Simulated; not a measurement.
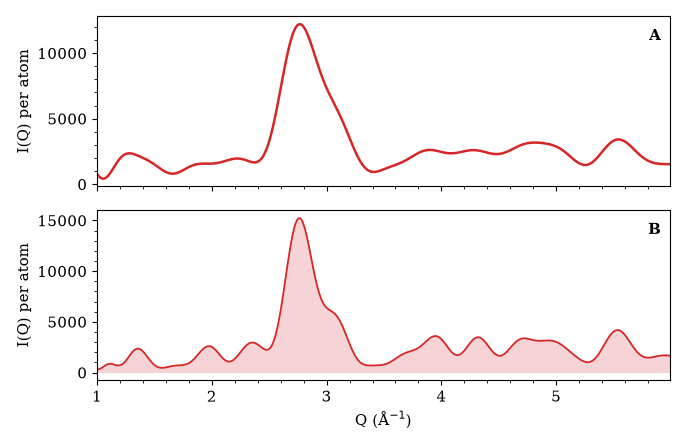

X-ray scattering of spheres cut from the crystal structure of ThIr5 (P6/mmm, a = 5.334 Å, b = 5.334 Å, c = 4.359 Å, α = 90.00°, β = 90.00°, γ = 120.00°), calculated atom by atom with the Debye equation (B = 0.5 Å², no relaxation of the surface). It is based on coordinates from a relaxation at fixed volume with DFT PBE, scalar-relativistic, plane waves, PAW.

Question: The spheres are 20 and 28 Å across. Which curve is which?

Answer: curve A: 20 Å (245 atoms); curve B: 28 Å (631 atoms). Peak widths go roughly as 2π/D, so the largest sphere has the sharpest peaks.

Question: Index the main peaks of the largest sphere.

Answer: Q ≈ 1.36 Å⁻¹: 100; Q ≈ 1.97 Å⁻¹: 101; Q ≈ 2.35 Å⁻¹: 110; Q ≈ 2.76 Å⁻¹: 200 + 111 + 002; Q ≈ 3.95 Å⁻¹: 211 + 202; Q ≈ 4.32 Å⁻¹: 301.

The PBE fixed-volume relaxation behind this (6 atoms in its input) took 2.5 s on 8 threads (processor not recorded). The program was a development build.
